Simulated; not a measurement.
# Geometry relaxation, with input and output: Ga2AsP (part 1 of 3)

Ga2AsP (8 atoms in the cell), computed with DFT, PBE, plane waves, PAW, no spin polarisation.

The structure was built on a prototype by a generator; it need not be a known phase.

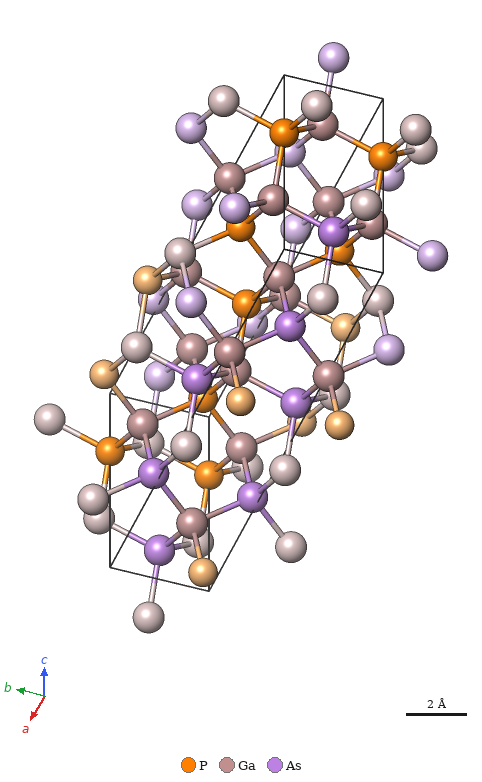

Fig. 1: The structure as given in the input (ball-and-stick view of the cell 2 times as large as that of the calculation, set on its symmetry axes, seen at an oblique angle; neighbours outside the cell are drawn fainter). An atom can appear more than once, as a periodic image.

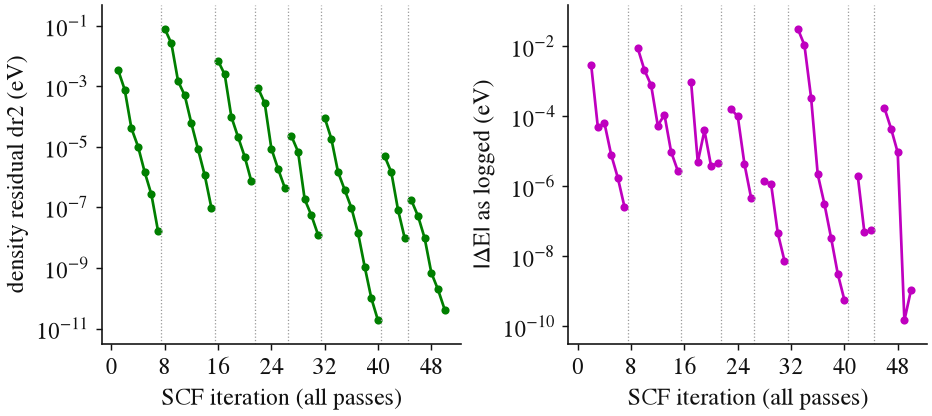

Fig. 2: Convergence of the self-consistent field: density residual dr2 and size of the energy change against the SCF iteration. The dotted lines part the SCF passes of the relaxation: geometry steps, rejected trials and re-solves on a re-selected basis. The 8 passes take 4 to 9 iterations each, 50 in all.

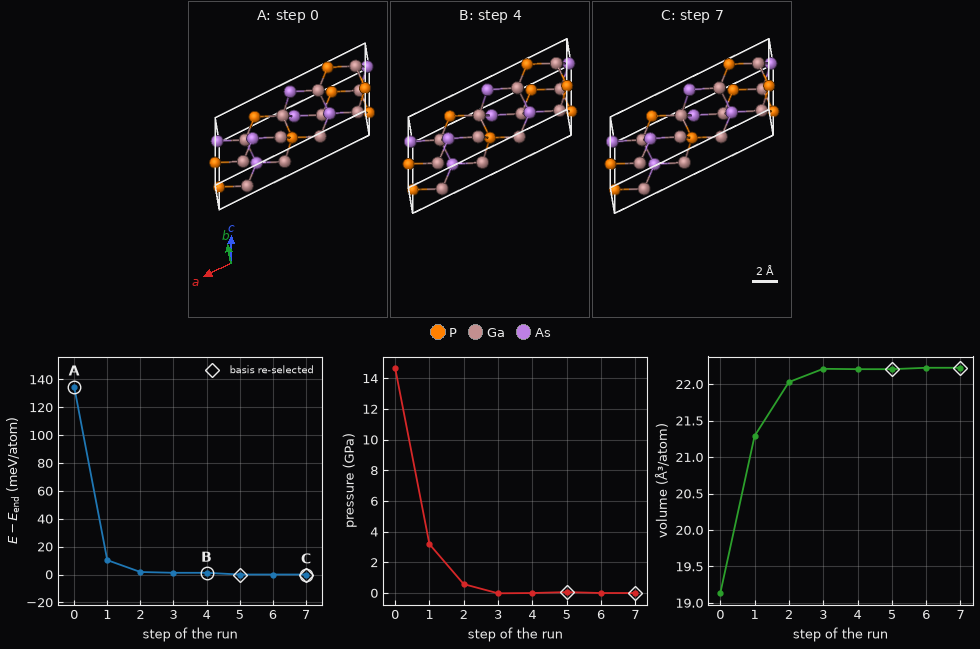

Fig. 3: Frames of the relaxation (ball-and-stick view of the cell 2 times as large as that of the calculation, set on its symmetry axes, seen at an oblique angle) above the curves, on which the letters mark them (the first geometry is step 0 here and step 1 in the log).

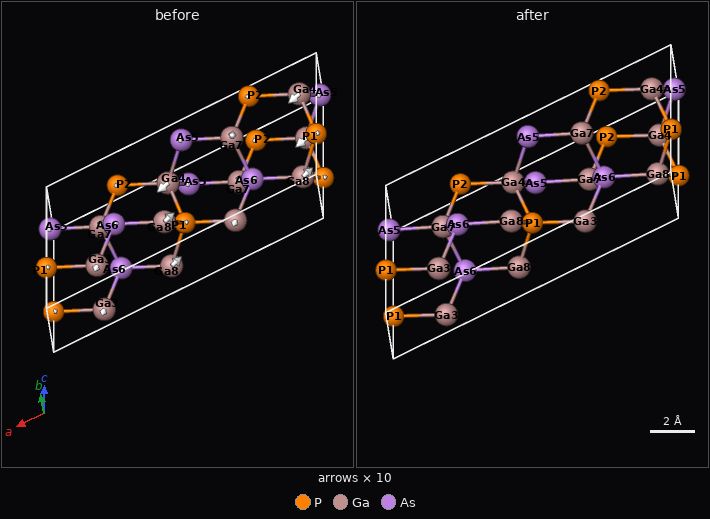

Fig. 4: Before (left) and after (right) the relaxation, at one scale (ball-and-stick view of the cell 2 times as large as that of the calculation, set on its symmetry axes, seen at an oblique angle). The white arrows give the displacements (without the part carried along by the change of the cell), magnified 10 times. Ga4 moves most relative to the cell: 0.072 Å. Largest moves by element: Ga 0.072 Å, As 0.026 Å, P 0.022 Å. Cell: a 13.983 → 14.761 Å (+5.6 %), b 3.782 → 3.967 Å (+4.9 %), c 6.551 → 6.864 Å (+4.8 %), β 117.9° → 117.8°. Volume +16.2 %. Among the contacts that change: Ga3–As6 2.316 → 2.480 Å, As5–Ga7 2.316 → 2.471 Å, As5–Ga8 2.316 → 2.463 Å, As6–Ga7 2.316 → 2.453 Å. Among the angles that change: P1–Ga4–P2 109.5° → 112.8°, Ga3–P1–Ga4 109.5° → 112.7°, As5–Ga8–As6 109.5° → 106.7°. The space group stays Cm (No. 8). After 5 geometry steps the energy has fallen by 135 meV per atom. Largest force component: 0.88 eV/Å at the start, 0.0012 eV/Å at the end. The pressure goes from 14.69 to 0.00 GPa. 1 further SCF at an unchanged geometry re-selected the plane-wave basis for the new cell. The energy change given includes the shifts at the re-selections in mid-walk, which come without any move. A last SCF at the same geometry on a re-selected plane-wave basis shifts the energy by next to nothing (0.0 meV per atom). (Atoms are counted from 1 in the order of the input.)

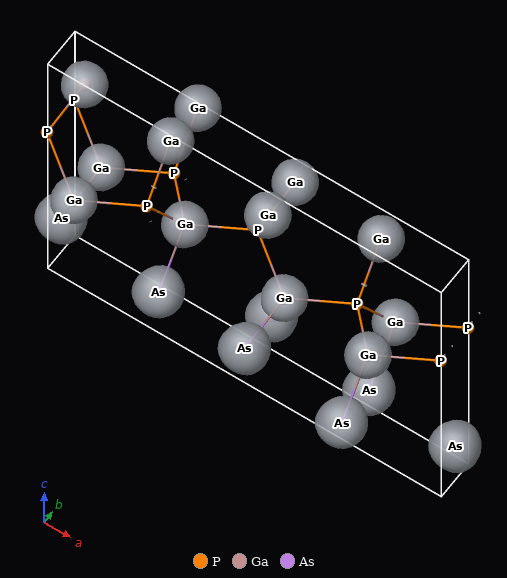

Fig. 5: Isosurface of the valence pseudo-density at 0.8 e/Å³ (grey), seen slightly off an axis. Sticks mark near contacts. The outline is the cell set on symmetry axes. At this value the density breaks into separate islands; it holds about 65 % of the electrons treated as valence (semicore included). It is pinched off along the Ga–P (2.38 Å) and Ga–As (2.45 Å) contacts. On the grid the lowest density along these lines, outside the cores, is 0.51 e/Å³ (Ga–P, 2.38 Å) and 0.48 e/Å³ (Ga–As, 2.45 Å). The fields are those of the smooth PAW valence density.

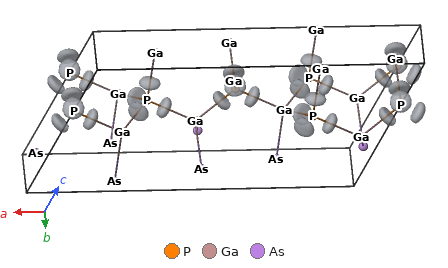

Fig. 6: Isosurface of the ELF at 0.85 (grey), seen at an oblique angle. Core shells and regions of very low density are left out. Sticks mark near contacts. The outline is the cell set on symmetry axes. Along the contacts the grid gives the following. Ga–P (2.38 Å): the ELF is about 0.75 at the midpoint. Ga–As (2.45 Å): the ELF peaks at about 0.80 between the atoms (a covalent bond).

The input and output of the run follow.

## Input
```yaml
crystal:
  lattice:
    - [6.9915347923, -1.8912102056, 0.0]
    - [6.9915347923, 1.8912102056, 0.0]
    - [-3.0694342355, 0.0, 5.7878049357]
  atoms:
    - { symbol: P, position: [0.0, 0.0, 0.6666666667] }
    - { symbol: P, position: [0.75, 0.75, 0.0833333333] }
    - { symbol: Ga, position: [0.1875, 0.1875, 0.8541666667] }
    - { symbol: Ga, position: [0.9375, 0.9375, 0.2708333333] }
    - { symbol: As, position: [0.5, 0.5, 0.1666666667] }
    - { symbol: As, position: [0.25, 0.25, 0.5833333333] }
    - { symbol: Ga, position: [0.6875, 0.6875, 0.3541666667] }
    - { symbol: Ga, position: [0.4375, 0.4375, 0.7708333333] }
kpoints:
  mp_grid: { grid: [6, 6, 4] }
hamiltonian:
  xc: pbe
scf:
  occupations: { method: fermi_dirac, width: 0.02 }
relax:
  f_tol: 0.005
  cell: {}
output:
  write_density: true
  write_potential: true
  elf: true
  volumetric_format: npy
```

Launch command:
```bash
dft run input.yaml --threads 4 --pin off --max-ram 6451MiB --backend cpu --events-out ev --progress --plain --runs-dir out
```

## The program's output
```
Engine: dft, aarch64-unknown-linux-gnu
Pseudopotentials: kind: paw
Pseudopotential: P, paw, valence charge 5, recommended cutoff 420 eV (normal), P.paw
Pseudopotential: Ga, paw, valence charge 13, recommended cutoff 420 eV (normal), Ga.paw
Pseudopotential: As, paw, valence charge 15, recommended cutoff 420 eV (normal), As.paw
Functional definition: PBE
  parameter kappa = 0.804
  parameter beta = 0.06672455060314922
  exchange = pbe_x(kappa = kappa, mu = beta*pi^2/3)
  correlation = pbe_c(beta = beta)
Crystal: 8 atoms, lattice volume = 153.058 Å³
Basis set: ecut = 420 eV, 2997 PW (Γ), exchange–correlation on 100×100×90 points (8 copies of the dense FFT grid, shifted against one another)
Bands: 56, of which v1, the nominal top of the filled ones, is band 46 counted from 1 (45 counted from 0)
Symmetry: 2 space group operations
Space group: Cm (ITA 8), of the structure as read, at distance tolerance 5.3e-5 Å
k-points: 47 of 144 (time reversal used)
Non-local potential: P, projectors of the file, l = 0: 2, l = 1: 2, l = 2: 2
Non-local potential: Ga, projectors of the file, l = 0: 2, l = 1: 2, l = 2: 3, l = 3: 1
Non-local potential: As, projectors of the file, l = 0: 2, l = 1: 2, l = 2: 3, l = 3: 1
PAW form: soft (Blöchl's): semilocal exchange-correlation on the pseudo side does not see the compensation charge
PAW one-centre angular grid: P, 110 points (default); XC on 64 Gauss nodes
PAW one-centre angular grid: Ga, 590 points (default); XC on 64 Gauss nodes
PAW one-centre angular grid: As, 590 points (default); XC on 64 Gauss nodes
Initial density: superposition of atomic densities (neutral atoms: chi_scale 0, normalization atom), corrected by the library's trained network
Initial wavefunctions: pseudopotential atomic-orbital guess
Functional: x = pbe(κ = 0.804, μ = 0.2195149727645171), c = pbe(β = 0.06672455060314922)
SCF iter   1: F=—  HF=-26357.591633 eV  |F-HF|=—  |Δ(HF+E_count)|=         —  Δρ=1.29e-3  dr2=3.53e-3  ethr=1.77e-3  ⟨swp⟩=7.1  Hψ=11694  notcnv=0  defer=3
preconditioner: auto → Resta (q_TF=auto, 2.506 Å⁻¹)  ε∞=4.0  [insulator: Δε(μ)=1.211 eV  Ē_g=14.714 eV  σ=0.020 eV  W_gap=1.00  n_scr=38 (ndim 8)  ℏωp=25.5 eV  f_vac=0.033  D(μ)=0.00/eV (n_scr^D=0)  ε∞_Penn≈4.0]
SCF iter   2: F=—  HF=-26357.588625 eV  |F-HF|=—  |Δ(HF+E_count)|=   3.01e-3  Δρ=6.50e-4  dr2=7.73e-4  ethr=3.84e-6  ⟨swp⟩=3.0  Hψ=4273  notcnv=0  defer=181
SCF iter   3: F=—  HF=-26357.588676 eV  |F-HF|=—  |Δ(HF+E_count)|=   5.05e-5  Δρ=1.92e-4  dr2=4.14e-5  ethr=8.40e-7  ⟨swp⟩=2.0  Hψ=4137  notcnv=0  defer=181
SCF iter   4: F=—  HF=-26357.588612 eV  |F-HF|=—  |Δ(HF+E_count)|=   6.41e-5  Δρ=7.88e-5  dr2=1.03e-5  ethr=4.50e-8  ⟨swp⟩=2.0  Hψ=4611  notcnv=0  defer=181
SCF iter   5: F=—  HF=-26357.588620 eV  |F-HF|=—  |Δ(HF+E_count)|=   8.14e-6  Δρ=2.81e-5  dr2=1.46e-6  ethr=1.12e-8  ⟨swp⟩=2.0  Hψ=4564  notcnv=0  defer=181
SCF iter   6: F=—  HF=-26357.588621 eV  |F-HF|=—  |Δ(HF+E_count)|=   1.78e-6  Δρ=1.09e-5  dr2=2.69e-7  ethr=1.58e-9  ⟨swp⟩=2.1  Hψ=4614  notcnv=0  defer=181
SCF iter   7: F=-26357.588621 eV  HF=-26357.588621 eV  |F-HF|=1.41e-8  |Δ(HF+E_count)|=   2.62e-7  Δρ=3.77e-6  dr2=1.64e-8  ethr=1.09e-10  ⟨swp⟩=9.9  Hψ=20372  notcnv=0
SCF 1 converged in 7 iterations: F = -26357.588621 eV  dr2 = 1.64e-8
  Residual-converged pass: ⟨swp⟩=1.0  Hψ=2820  notcnv=0  max |occ|·‖R‖ = 7.0e-9 eV (tolerance 1.0e-8 eV)  dr2=1.64e-8  dr2_onsite=7.71e-9  max |Δocc| = 3.0e-24
  greatest PAW one-centre occupation: 0.999 electrons in one spin orbital (limit 2), on the As atom at site 5 (counted from 0), in its partial waves of l = 2
relax step   1: F+E_penalty+E_count = -26357.58862118 eV  Δ(F+E_penalty+E_count) = +0.000e0 eV  max|allowed force component| = 8.809e-1 eV/Å  Δτ_max = 0.0000 Å  P = +14.686 GPa  Ω = 153.058 Å³  (7 SCF iters, dr2 threshold 1.00e-7 eV, accepted)
Crystal: 8 atoms, lattice volume = 170.324 Å³
Basis set: ecut = 420 eV, 3341 PW (Γ), exchange–correlation on 100×100×90 points (8 copies of the dense FFT grid, shifted against one another)
Initial density: handed on by an earlier stage of this run
Initial wavefunctions: those handed on with the density
iter 1 solved again at ethr=8.74e-5 eV; its pass at ethr=3.10e-3 eV (dr2=8.04e-2 eV) is discarded
SCF iter   1: F=—  HF=-26358.591090 eV  |F-HF|=—  |Δ(HF+E_count)|=         —  Δρ=7.27e-3  dr2=8.11e-2  ethr=8.74e-5  ⟨swp⟩=2.7  Hψ=15192  notcnv=0
preconditioner: auto → Resta (q_TF=auto, 2.462 Å⁻¹)  ε∞=3.9  [insulator: Δε(μ)=1.065 eV  Ē_g=14.273 eV  σ=0.020 eV  W_gap=1.00  n_scr=38 (ndim 8)  ℏωp=24.1 eV  f_vac=0.062  D(μ)=0.00/eV (n_scr^D=0)  ε∞_Penn≈3.9]
SCF iter   2: F=—  HF=-26358.582196 eV  |F-HF|=—  |Δ(HF+E_count)|=   8.89e-3  Δρ=4.07e-3  dr2=2.64e-2  ethr=8.74e-5  ⟨swp⟩=2.6  Hψ=3321  notcnv=0
SCF iter   3: F=—  HF=-26358.584296 eV  |F-HF|=—  |Δ(HF+E_count)|=   2.10e-3  Δρ=8.19e-4  dr2=1.50e-3  ethr=2.87e-5  ⟨swp⟩=3.4  Hψ=4496  notcnv=0
SCF iter   4: F=—  HF=-26358.585079 eV  |F-HF|=—  |Δ(HF+E_count)|=   7.83e-4  Δρ=5.24e-4  dr2=5.09e-4  ethr=1.63e-6  ⟨swp⟩=2.0  Hψ=5266  notcnv=0
SCF iter   5: F=—  HF=-26358.585134 eV  |F-HF|=—  |Δ(HF+E_count)|=   5.50e-5  Δρ=1.63e-4  dr2=5.99e-5  ethr=5.53e-7  ⟨swp⟩=2.0  Hψ=4324  notcnv=0
SCF iter   6: F=—  HF=-26358.585246 eV  |F-HF|=—  |Δ(HF+E_count)|=   1.12e-4  Δρ=6.00e-5  dr2=8.35e-6  ethr=6.51e-8  ⟨swp⟩=2.0  Hψ=4794  notcnv=0
SCF iter   7: F=—  HF=-26358.585256 eV  |F-HF|=—  |Δ(HF+E_count)|=   9.74e-6  Δρ=2.75e-5  dr2=1.17e-6  ethr=9.08e-9  ⟨swp⟩=2.0  Hψ=4794  notcnv=0
SCF iter   8: F=-26358.585259 eV  HF=-26358.585259 eV  |F-HF|=1.83e-7  |Δ(HF+E_count)|=   2.81e-6  Δρ=6.64e-6  dr2=9.76e-8  ethr=8.70e-10  ⟨swp⟩=11.0  Hψ=21001  notcnv=0
SCF 2 converged in 8 iterations: F = -26358.585259 eV  dr2 = 9.76e-8
  Residual-converged pass: ⟨swp⟩=1.1  Hψ=2823  notcnv=0  max |occ|·‖R‖ = 7.0e-9 eV (tolerance 1.0e-8 eV)  dr2=9.76e-8  dr2_onsite=1.53e-8  max |Δocc| = 4.3e-22
relax step   2: F+E_penalty+E_count = -26358.58525885 eV  Δ(F+E_penalty+E_count) = -9.966e-1 eV  max|allowed force component| = 1.181e-1 eV/Å  Δτ_max = 0.0699 Å  P = +3.188 GPa  Ω = 170.324 Å³  energy of the carried Pulay correction = -4.877e-3 eV  (8 SCF iters, dr2 threshold 8.00e-7 eV, accepted)
Crystal: 8 atoms, lattice volume = 176.238 Å³
Basis set: ecut = 420 eV, 3485 PW (Γ), exchange–correlation on 100×100×90 points (8 copies of the dense FFT grid, shifted against one another)
iter 1 solved again at ethr=7.40e-6 eV; its pass at ethr=3.10e-3 eV (dr2=6.81e-3 eV) is discarded
```

The PBE relaxation behind this (8 atoms in its input) took 1.7 min of wall time on 4 threads of Arm Neoverse V1, with a peak memory of 0.81 GiB. The host was shared, so the time is rough. The program was a development build.
